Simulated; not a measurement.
# Molecular dynamics, with input and output: PtS$_{2}$ (part 1 of 2)

The run: molecular dynamics of PtS$_{2}$ (R3m, 3 atoms in the cell). Method and program: DFT, PBEsol, plane waves, PAW, no spin polarisation.

The structure was built on a prototype by a generator. The geometry comes from this level: r2scan-rvv10. It belongs to a series of runs on one base structure; here: nve at 1000 K.

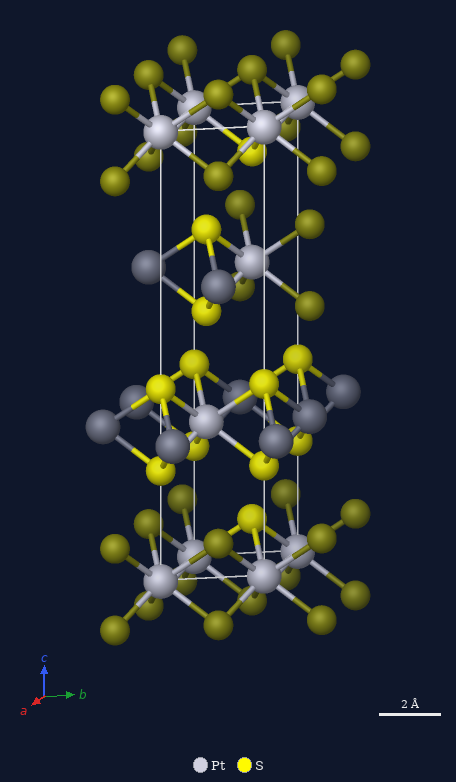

Fig. 1: The structure as given in the input (ball-and-stick view of the cell 3 times as large as that of the calculation, set on its symmetry axes, seen slightly off an axis; neighbours outside the cell are drawn fainter). An atom can appear more than once, as a periodic image. Near neighbours in the periodic cell (some may lie outside the picture): Pt has 6 S at 2.41 to 2.48 Å; S has 3 Pt at 2.41 to 2.48 Å.

## Input
```yaml
crystal:
  lattice:
    - [1.7391392326, 1.0040925041, 5.0958703778]
    - [-1.7391392326, 1.0040925041, 5.0958703778]
    - [0.0, -2.0081850081, 5.0958703778]
  atoms:
    - { symbol: Pt, position: [-0.002625646, -0.002625646, -0.002625646] }
    - { symbol: S, position: [0.4255983386, 0.4255983386, 0.4255983386] }
    - { symbol: S, position: [0.243693974, 0.243693974, 0.243693974] }
kpoints:
  mp_grid: { grid: [4, 4, 4] }
hamiltonian:
  xc: pbesol
scf:
  occupations: { method: fermi_dirac, width: 0.086 }
md:
  ensemble: nve
  temperature: 1000
  timestep: 3.0
  n_steps: 40
  initial_velocities: maxwell_boltzmann
  seed: 7935
```

Run on 4 threads of Arm Neoverse V1, 112 GiB of memory available, shared host.

Command:
```bash
dft run input.yaml --threads 4 --pin off --max-ram 3686MiB --backend cpu --events-out ev --progress --plain --runs-dir out
```

## Output
```
Warning: md: disabling space-group detection — thermal motion breaks the input geometry's symmetry, so no spatial operation reduces the k-mesh or symmetrises the density; time reversal is kept, so that k and −k are solved as one point where they differ and the mesh holds both, and exact exchange and, on two spinor components, a DFT+U term hold to it where the run has them: on two components no moment then forms, and a state that bears one, which a typed moment (crystal.atoms[].spin; refused beside efield: under a hybrid functional) reaches, can lie lower, under hf by electronvolts; crystal.symmetry.detect: false (a key that needs symmetry detection or time reversal refuses this as the deck is read) with time_reversal: false beside it drops time reversal too
basis.fft_grid_basis auto: the FFT boxes are laid along the combinations [[1, 0, -1], [0, 1, -1], [0, 0, 1]] of the cell's own vectors, 3.478, 3.478 and 5.477 Å long. The dense box has 24×24×40 points. Along the cell's own vectors, as sized, it would have 40×40×40, 2.78 times as many. Of the 6 symmetry operations that the crystal satisfies within crystal.symmetry.tolerance (time reversal apart; of a slab, those that keep its plane) the dense box along the cell's own vectors carries 6, and the one as laid loses 4 of those. basis.fft_grid_basis: typed keeps the cell's own vectors: state it where this run's energies or levels are differenced outside the engine with another run's, or held beside a run that keeps those vectors.
Engine: dft, aarch64-unknown-linux-gnu
Pseudopotentials: kind: paw
Pseudopotential: Pt, paw, valence charge 18, recommended cutoff 420 eV (normal), Pt.paw
Pseudopotential: S, paw, valence charge 6, recommended cutoff 420 eV (normal), S.paw
Functional definition: PBEsol
  exchange = pbesol_x
  correlation = pbesol_c
Crystal: 3 atoms, lattice volume = 53.392 Å³
Basis set: ecut = 420 eV, 1025 PW (Γ), FFT grids on a1−a3, a2−a3, a3, exchange–correlation on 48×48×80 points (8 copies of the dense FFT grid, shifted against one another)
Bands: 19, of which v1, the nominal top of the filled ones, is band 15 counted from 1 (14 counted from 0)
Symmetry: 1 space group operations
k-points: 36 of 64 (time reversal used)
Non-local potential: Pt, projectors of the file, l = 0: 3, l = 1: 2, l = 2: 2, l = 3: 1
Non-local potential: S, projectors of the file, l = 0: 2, l = 1: 2, l = 2: 2
PAW form: soft (Blöchl's): semilocal exchange-correlation on the pseudo side does not see the compensation charge
PAW frozen core: Pt, regenerated for the run's functional, and the local potential with it (the file was generated under x = pbe(κ = 0.804, μ = 0.2195149727645171), c = pbe(β = 0.06672455060314922))
PAW frozen core: S, regenerated for the run's functional, and the local potential with it (the file was generated under x = pbe(κ = 0.804, μ = 0.2195149727645171), c = pbe(β = 0.06672455060314922))
PAW one-centre angular grid: Pt, 590 points (default); XC on 64 Gauss nodes
PAW one-centre angular grid: S, 110 points (default); XC on 64 Gauss nodes
Initial density: superposition of atomic densities (neutral atoms: chi_scale 0, normalization atom), corrected by the library's trained network
Initial wavefunctions: pseudopotential atomic-orbital guess
Functional: x = pbesol(κ = 0.804, μ = 0.12345679012345678), c = pbesol(β = 0.046)
SCF iter   1: F=—  HF=-14153.333381 eV  |F-HF|=—  |Δ(HF+E_count)|=         —  Δρ=9.94e-3  dr2=6.98e-2  ethr=1.77e-3  ⟨swp⟩=5.0  Hψ=3355  notcnv=0
preconditioner: auto → Kerker (q_TF=auto, 2.478 Å⁻¹)  [metal: Δε(μ)=0.145 eV  Ē_g=8.965 eV  σ=0.086 eV  W_gap=0.35  n_scr=16 (ndim 8)  ℏωp=23.8 eV  f_vac=0.007  D(μ)=1.16/eV (n_scr^D=2)]
SCF iter   2: F=—  HF=-14153.323899 eV  |F-HF|=—  |Δ(HF+E_count)|=   9.48e-3  Δρ=5.56e-3  dr2=2.29e-2  ethr=2.33e-4  ⟨swp⟩=1.0  Hψ=972  notcnv=0
SCF iter   3: F=—  HF=-14153.319106 eV  |F-HF|=—  |Δ(HF+E_count)|=   4.79e-3  Δρ=7.69e-4  dr2=3.97e-4  ethr=7.63e-5  ⟨swp⟩=2.4  Hψ=1069  notcnv=0
SCF iter   4: F=—  HF=-14153.319129 eV  |F-HF|=—  |Δ(HF+E_count)|=   2.22e-5  Δρ=1.98e-4  dr2=3.98e-5  ethr=1.32e-6  ⟨swp⟩=2.1  Hψ=1083  notcnv=0
SCF iter   5: F=—  HF=-14153.319134 eV  |F-HF|=—  |Δ(HF+E_count)|=   5.64e-6  Δρ=5.80e-5  dr2=4.66e-6  ethr=1.33e-7  ⟨swp⟩=2.4  Hψ=1055  notcnv=0
SCF iter   6: F=—  HF=-14153.319119 eV  |F-HF|=—  |Δ(HF+E_count)|=   1.53e-5  Δρ=1.74e-5  dr2=2.52e-7  ethr=1.55e-8  ⟨swp⟩=2.0  Hψ=999  notcnv=0
SCF iter   7: F=—  HF=-14153.319120 eV  |F-HF|=—  |Δ(HF+E_count)|=   1.54e-6  Δρ=4.38e-6  dr2=1.23e-8  ethr=8.39e-10  ⟨swp⟩=2.0  Hψ=1011  notcnv=0
SCF iter   8: F=-14153.319120 eV  HF=-14153.319120 eV  |F-HF|=1.84e-10  |Δ(HF+E_count)|=   4.19e-9  Δρ=1.02e-6  dr2=6.39e-10  ethr=1.00e-11  ⟨swp⟩=4.0  Hψ=2321  notcnv=0
SCF 1 converged in 8 iterations: F = -14153.319120 eV  dr2 = 6.39e-10
  greatest PAW one-centre occupation: 1.000 electrons in one spin orbital (limit 2), on the Pt atom at site 0 (counted from 0), in its partial waves of l = 0
md step     0: t =     0.00 fs  T =  1000.0 K  F+E_penalty+E_count = -14153.31912049 eV  E_kin = 0.258520 eV  conserved = -14153.06060050 eV  (8 SCF iters)
Initial density: handed on by an earlier stage of this run
Initial wavefunctions: those handed on with the density
iter 1 solved again at ethr=3.80e-6 eV; its pass at ethr=3.10e-3 eV (dr2=1.14e-3 eV) is discarded
SCF iter   1: F=—  HF=-14153.319628 eV  |F-HF|=—  |Δ(HF+E_count)|=         —  Δρ=2.42e-3  dr2=1.36e-3  ethr=3.80e-6  ⟨swp⟩=2.0  Hψ=4231  notcnv=0
preconditioner: auto → Kerker (q_TF=auto, 2.478 Å⁻¹)  [metal: Δε(μ)=0.113 eV  Ē_g=8.940 eV  σ=0.086 eV  W_gap=0.31  n_scr=16 (ndim 8)  ℏωp=23.8 eV  f_vac=0.003  D(μ)=1.17/eV (n_scr^D=2)]
SCF iter   2: F=—  HF=-14153.319405 eV  |F-HF|=—  |Δ(HF+E_count)|=   2.23e-4  Δρ=1.25e-3  dr2=4.19e-4  ethr=3.80e-6  ⟨swp⟩=1.0  Hψ=684  notcnv=0
SCF iter   3: F=—  HF=-14153.319319 eV  |F-HF|=—  |Δ(HF+E_count)|=   8.62e-5  Δρ=1.29e-4  dr2=1.07e-5  ethr=1.40e-6  ⟨swp⟩=2.0  Hψ=1045  notcnv=0
SCF iter   4: F=—  HF=-14153.319317 eV  |F-HF|=—  |Δ(HF+E_count)|=   1.85e-6  Δρ=3.10e-5  dr2=7.50e-7  ethr=3.55e-8  ⟨swp⟩=2.0  Hψ=1135  notcnv=0
SCF iter   5: F=—  HF=-14153.319318 eV  |F-HF|=—  |Δ(HF+E_count)|=   1.32e-6  Δρ=9.92e-6  dr2=8.55e-8  ethr=2.50e-9  ⟨swp⟩=1.9  Hψ=996  notcnv=0
SCF iter   6: F=—  HF=-14153.319318 eV  |F-HF|=—  |Δ(HF+E_count)|=   2.98e-9  Δρ=2.43e-6  dr2=4.35e-9  ethr=2.85e-10  ⟨swp⟩=2.3  Hψ=1056  notcnv=0
SCF iter   7: F=-14153.319318 eV  HF=-14153.319318 eV  |F-HF|=2.18e-11  |Δ(HF+E_count)|=  4.80e-10  Δρ=6.03e-7  dr2=2.32e-10  ethr=1.00e-11  ⟨swp⟩=4.0  Hψ=2309  notcnv=0
SCF 2 converged in 7 iterations: F = -14153.319318 eV  dr2 = 2.32e-10
md step     1: t =     3.00 fs  T =  1000.9 K  F+E_penalty+E_count = -14153.31931826 eV  E_kin = 0.258744 eV  conserved = -14153.06057466 eV  (7 SCF iters)
[... from here on the SCF iterations and repeated set-up lines of each step are left out, up to the last step ...]
SCF 3 converged in 7 iterations: F = -14153.317647 eV  dr2 = 2.21e-10
md step     2: t =     6.00 fs  T =   994.5 K  F+E_penalty+E_count = -14153.31764730 eV  E_kin = 0.257109 eV  conserved = -14153.06053850 eV  (7 SCF iters)
SCF 4 converged in 7 iterations: F = -14153.314552 eV  dr2 = 2.53e-10
md step     3: t =     9.00 fs  T =   982.8 K  F+E_penalty+E_count = -14153.31455181 eV  E_kin = 0.254063 eV  conserved = -14153.06048838 eV  (7 SCF iters)
SCF 5 converged in 7 iterations: F = -14153.310631 eV  dr2 = 2.90e-10
md step     4: t =    12.00 fs  T =   967.8 K  F+E_penalty+E_count = -14153.31063067 eV  E_kin = 0.250189 eV  conserved = -14153.06044142 eV  (7 SCF iters)
SCF 6 converged in 5 iterations: F = -14153.306463 eV  dr2 = 4.83e-10
md step     5: t =    15.00 fs  T =   951.8 K  F+E_penalty+E_count = -14153.30646296 eV  E_kin = 0.246054 eV  conserved = -14153.06040912 eV  (5 SCF iters)
SCF 7 converged in 5 iterations: F = -14153.302476 eV  dr2 = 2.35e-10
md step     6: t =    18.00 fs  T =   936.4 K  F+E_penalty+E_count = -14153.30247639 eV  E_kin = 0.242086 eV  conserved = -14153.06039047 eV  (5 SCF iters)
SCF 8 converged in 4 iterations: F = -14153.298957 eV  dr2 = 1.04e-9
md step     7: t =    21.00 fs  T =   922.9 K  F+E_penalty+E_count = -14153.29895697 eV  E_kin = 0.238580 eV  conserved = -14153.06037662 eV  (4 SCF iters)
SCF 9 converged in 4 iterations: F = -14153.296135 eV  dr2 = 6.48e-10
md step     8: t =    24.00 fs  T =   912.0 K  F+E_penalty+E_count = -14153.29613496 eV  E_kin = 0.235767 eV  conserved = -14153.06036760 eV  (4 SCF iters)
SCF 10 converged in 4 iterations: F = -14153.294183 eV  dr2 = 1.98e-9
md step     9: t =    27.00 fs  T =   904.4 K  F+E_penalty+E_count = -14153.29418329 eV  E_kin = 0.233810 eV  conserved = -14153.06037317 eV  (4 SCF iters)
SCF 11 converged in 7 iterations: F = -14153.293131 eV  dr2 = 3.35e-10
md step    10: t =    30.00 fs  T =   900.3 K  F+E_penalty+E_count = -14153.29313066 eV  E_kin = 0.232739 eV  conserved = -14153.06039138 eV  (7 SCF iters)
SCF 12 converged in 4 iterations: F = -14153.292880 eV  dr2 = 1.39e-9
md step    11: t =    33.00 fs  T =   899.2 K  F+E_penalty+E_count = -14153.29287996 eV  E_kin = 0.232469 eV  conserved = -14153.06041062 eV  (4 SCF iters)
SCF 13 converged in 4 iterations: F = -14153.293322 eV  dr2 = 3.62e-10
md step    12: t =    36.00 fs  T =   900.9 K  F+E_penalty+E_count = -14153.29332152 eV  E_kin = 0.232897 eV  conserved = -14153.06042483 eV  (4 SCF iters)
SCF 14 converged in 4 iterations: F = -14153.294395 eV  dr2 = 3.85e-10
md step    13: t =    39.00 fs  T =   905.0 K  F+E_penalty+E_count = -14153.29439549 eV  E_kin = 0.233961 eV  conserved = -14153.06043427 eV  (4 SCF iters)
SCF 15 converged in 3 iterations: F = -14153.296081 eV  dr2 = 1.70e-9
md step    14: t =    42.00 fs  T =   911.5 K  F+E_penalty+E_count = -14153.29608113 eV  E_kin = 0.235639 eV  conserved = -14153.06044167 eV  (3 SCF iters)
SCF 16 converged in 3 iterations: F = -14153.298356 eV  dr2 = 8.07e-10
md step    15: t =    45.00 fs  T =   920.3 K  F+E_penalty+E_count = -14153.29835572 eV  E_kin = 0.237906 eV  conserved = -14153.06044960 eV  (3 SCF iters)
SCF 17 converged in 3 iterations: F = -14153.301158 eV  dr2 = 1.23e-9
md step    16: t =    48.00 fs  T =   931.1 K  F+E_penalty+E_count = -14153.30115837 eV  E_kin = 0.240700 eV  conserved = -14153.06045847 eV  (3 SCF iters)
SCF 18 converged in 3 iterations: F = -14153.304384 eV  dr2 = 2.71e-9
md step    17: t =    51.00 fs  T =   943.5 K  F+E_penalty+E_count = -14153.30438358 eV  E_kin = 0.243918 eV  conserved = -14153.06046538 eV  (3 SCF iters)
SCF 19 converged in 3 iterations: F = -14153.307918 eV  dr2 = 1.01e-9
md step    18: t =    54.00 fs  T =   957.2 K  F+E_penalty+E_count = -14153.30791802 eV  E_kin = 0.247454 eV  conserved = -14153.06046426 eV  (3 SCF iters)
SCF 20 converged in 3 iterations: F = -14153.311718 eV  dr2 = 1.19e-9
md step    19: t =    57.00 fs  T =   972.0 K  F+E_penalty+E_count = -14153.31171838 eV  E_kin = 0.251270 eV  conserved = -14153.06044843 eV  (3 SCF iters)
SCF 21 converged in 7 iterations: F = -14153.315895 eV  dr2 = 4.25e-10
md step    20: t =    60.00 fs  T =   988.2 K  F+E_penalty+E_count = -14153.31589536 eV  E_kin = 0.255478 eV  conserved = -14153.06041713 eV  (7 SCF iters)
SCF 22 converged in 4 iterations: F = -14153.320730 eV  dr2 = 1.15e-9
md step    21: t =    63.00 fs  T =  1007.1 K  F+E_penalty+E_count = -14153.32073018 eV  E_kin = 0.260350 eV  conserved = -14153.06037969 eV  (4 SCF iters)
SCF 23 converged in 4 iterations: F = -14153.326585 eV  dr2 = 8.04e-10
md step    22: t =    66.00 fs  T =  1029.9 K  F+E_penalty+E_count = -14153.32658535 eV  E_kin = 0.266237 eV  conserved = -14153.06034800 eV  (4 SCF iters)
SCF 24 converged in 4 iterations: F = -14153.333791 eV  dr2 = 7.07e-10
md step    23: t =    69.00 fs  T =  1057.8 K  F+E_penalty+E_count = -14153.33379112 eV  E_kin = 0.273468 eV  conserved = -14153.06032325 eV  (4 SCF iters)
SCF 25 converged in 4 iterations: F = -14153.342641 eV  dr2 = 1.40e-9
md step    24: t =    72.00 fs  T =  1092.2 K  F+E_penalty+E_count = -14153.34264145 eV  E_kin = 0.282348 eV  conserved = -14153.06029393 eV  (4 SCF iters)
SCF 26 converged in 4 iterations: F = -14153.353525 eV  dr2 = 8.68e-10
md step    25: t =    75.00 fs  T =  1134.5 K  F+E_penalty+E_count = -14153.35352523 eV  E_kin = 0.293279 eV  conserved = -14153.06024607 eV  (4 SCF iters)
SCF 27 converged in 4 iterations: F = -14153.367085 eV  dr2 = 9.96e-10
md step    26: t =    78.00 fs  T =  1187.2 K  F+E_penalty+E_count = -14153.36708508 eV  E_kin = 0.306909 eV  conserved = -14153.06017592 eV  (4 SCF iters)
SCF 28 converged in 4 iterations: F = -14153.384265 eV  dr2 = 1.19e-9
md step    27: t =    81.00 fs  T =  1253.9 K  F+E_penalty+E_count = -14153.38426452 eV  E_kin = 0.324168 eV  conserved = -14153.06009686 eV  (4 SCF iters)
SCF 29 converged in 4 iterations: F = -14153.406178 eV  dr2 = 9.92e-10
md step    28: t =    84.00 fs  T =  1339.0 K  F+E_penalty+E_count = -14153.40617780 eV  E_kin = 0.346151 eV  conserved = -14153.06002655 eV  (4 SCF iters)
SCF 30 converged in 5 iterations: F = -14153.433966 eV  dr2 = 2.37e-10
md step    29: t =    87.00 fs  T =  1446.8 K  F+E_penalty+E_count = -14153.43396613 eV  E_kin = 0.374021 eV  conserved = -14153.05994474 eV  (5 SCF iters)
SCF 31 converged in 7 iterations: F = -14153.469090 eV  dr2 = 3.16e-10
md step    30: t =    90.00 fs  T =  1583.3 K  F+E_penalty+E_count = -14153.46909048 eV  E_kin = 0.409305 eV  conserved = -14153.05978582 eV  (7 SCF iters)
SCF 32 converged in 5 iterations: F = -14153.513687 eV  dr2 = 1.24e-9
md step    31: t =    93.00 fs  T =  1755.8 K  F+E_penalty+E_count = -14153.51368745 eV  E_kin = 0.453916 eV  conserved = -14153.05977177 eV  (5 SCF iters)
SCF 33 converged in 6 iterations: F = -14153.568574 eV  dr2 = 3.26e-10
md step    32: t =    96.00 fs  T =  1967.7 K  F+E_penalty+E_count = -14153.56857445 eV  E_kin = 0.508678 eV  conserved = -14153.05989673 eV  (6 SCF iters)
SCF 34 converged in 5 iterations: F = -14153.633068 eV  dr2 = 7.57e-10
md step    33: t =    99.00 fs  T =  2217.0 K  F+E_penalty+E_count = -14153.63306797 eV  E_kin = 0.573132 eV  conserved = -14153.05993574 eV  (5 SCF iters)
SCF 35 converged in 5 iterations: F = -14153.707128 eV  dr2 = 1.56e-9
md step    34: t =   102.00 fs  T =  2503.7 K  F+E_penalty+E_count = -14153.70712767 eV  E_kin = 0.647267 eV  conserved = -14153.05986070 eV  (5 SCF iters)
SCF 36 converged in 5 iterations: F = -14153.791888 eV  dr2 = 8.63e-10
md step    35: t =   105.00 fs  T =  2832.1 K  F+E_penalty+E_count = -14153.79188805 eV  E_kin = 0.732166 eV  conserved = -14153.05972196 eV  (5 SCF iters)
SCF 37 converged in 5 iterations: F = -14153.889101 eV  dr2 = 1.62e-9
md step    36: t =   108.00 fs  T =  3208.4 K  F+E_penalty+E_count = -14153.88910114 eV  E_kin = 0.829441 eV  conserved = -14153.05965989 eV  (5 SCF iters)
SCF 38 converged in 5 iterations: F = -14153.999759 eV  dr2 = 7.55e-10
md step    37: t =   111.00 fs  T =  3636.2 K  F+E_penalty+E_count = -14153.99975893 eV  E_kin = 0.940039 eV  conserved = -14153.05972039 eV  (5 SCF iters)
SCF 39 converged in 5 iterations: F = -14154.123271 eV  dr2 = 1.19e-9
md step    38: t =   114.00 fs  T =  4112.8 K  F+E_penalty+E_count = -14154.12327089 eV  E_kin = 1.063242 eV  conserved = -14153.06002916 eV  (5 SCF iters)
SCF 40 converged in 5 iterations: F = -14154.256113 eV  dr2 = 1.85e-9
md step    39: t =   117.00 fs  T =  4624.4 K  F+E_penalty+E_count = -14154.25611277 eV  E_kin = 1.195496 eV  conserved = -14153.06061664 eV  (5 SCF iters)
iter 1 solved again at ethr=2.58e-5 eV; its pass at ethr=3.10e-3 eV (dr2=7.74e-3 eV) is discarded
SCF iter   1: F=—  HF=-14154.392841 eV  |F-HF|=—  |Δ(HF+E_count)|=         —  Δρ=4.69e-3  dr2=7.27e-3  ethr=2.58e-5  ⟨swp⟩=2.2  Hψ=4115  notcnv=0
preconditioner: auto → LDOS  [metal: Δε(μ)=0.139 eV  Ē_g=9.507 eV  σ=0.086 eV  W_gap=0.35  n_scr=16 (ndim 8)  ℏωp=23.8 eV  f_vac=0.012  D(μ)=0.77/eV (n_scr^D=2)  β→1.0]
SCF iter   2: F=—  HF=-14154.392007 eV  |F-HF|=—  |Δ(HF+E_count)|=   8.34e-4  Δρ=1.69e-3  dr2=2.88e-3  ethr=2.42e-5  ⟨swp⟩=2.0  Hψ=1044  notcnv=0
SCF iter   3: F=—  HF=-14154.391490 eV  |F-HF|=—  |Δ(HF+E_count)|=   5.17e-4  Δρ=5.16e-4  dr2=3.78e-4  ethr=9.60e-6  ⟨swp⟩=2.2  Hψ=987  notcnv=0
SCF iter   4: F=—  HF=-14154.391429 eV  |F-HF|=—  |Δ(HF+E_count)|=   6.17e-5  Δρ=1.12e-4  dr2=8.51e-6  ethr=1.26e-6  ⟨swp⟩=2.5  Hψ=1021  notcnv=0
SCF iter   5: F=—  HF=-14154.391422 eV  |F-HF|=—  |Δ(HF+E_count)|=   6.48e-6  Δρ=1.97e-5  dr2=2.96e-7  ethr=2.84e-8  ⟨swp⟩=2.4  Hψ=1022  notcnv=0
SCF iter   6: F=—  HF=-14154.391423 eV  |F-HF|=—  |Δ(HF+E_count)|=   8.48e-7  Δρ=6.16e-6  dr2=2.31e-8  ethr=9.87e-10  ⟨swp⟩=2.0  Hψ=1014  notcnv=0
SCF iter   7: F=—  HF=-14154.391423 eV  |F-HF|=—  |Δ(HF+E_count)|=   2.15e-8  Δρ=2.22e-6  dr2=4.29e-9  ethr=1.00e-11  ⟨swp⟩=5.0  Hψ=2711  notcnv=0
SCF iter   8: F=-14154.391423 eV  HF=-14154.391423 eV  |F-HF|=7.28e-12  |Δ(HF+E_count)|=  2.55e-11  Δρ=5.65e-7  dr2=1.81e-10  ethr=1.00e-11  ⟨swp⟩=4.1  Hψ=2316  notcnv=0
SCF 41 converged in 8 iterations: F = -14154.391423 eV  dr2 = 1.81e-10
md step    40: t =   120.00 fs  T =  5144.9 K  F+E_penalty+E_count = -14154.39142309 eV  E_kin = 1.330061 eV  conserved = -14153.06136188 eV  (8 SCF iters)
```

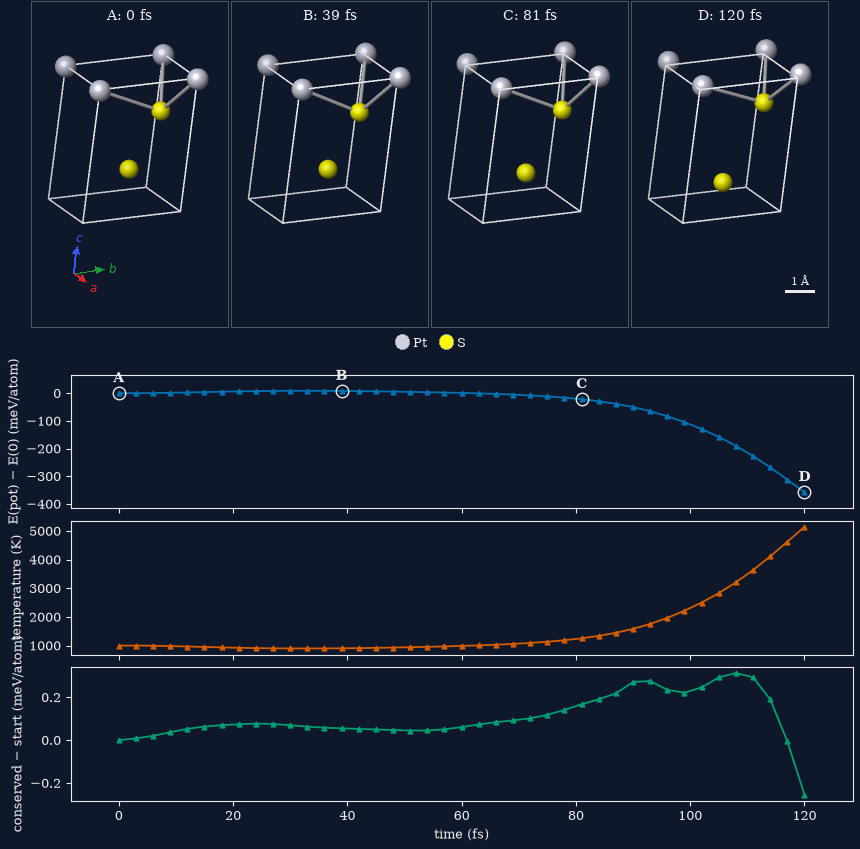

Fig. 2: Frames of the molecular dynamics (ball-and-stick, reduced simulation cell, seen slightly off an axis) above the curves, on which the letters mark them. The trajectory kept here has 41 frames over 120 fs. The temperature starts at 1000 K, ranges from 899 to 5145 K and averages 2149 K over the second half. The potential energy ends 357.4 meV/atom below its first value. The conserved quantity stays within 0.57 meV/atom. With the common drift removed, the root-mean-square displacement is 0.82 Å.

Time and hardware: the PBEsol dynamics run behind this (3 atoms in its input) took 25 s of wall time on 4 threads of Arm Neoverse V1. The machine was shared, so the time is rough. The program was a development build.
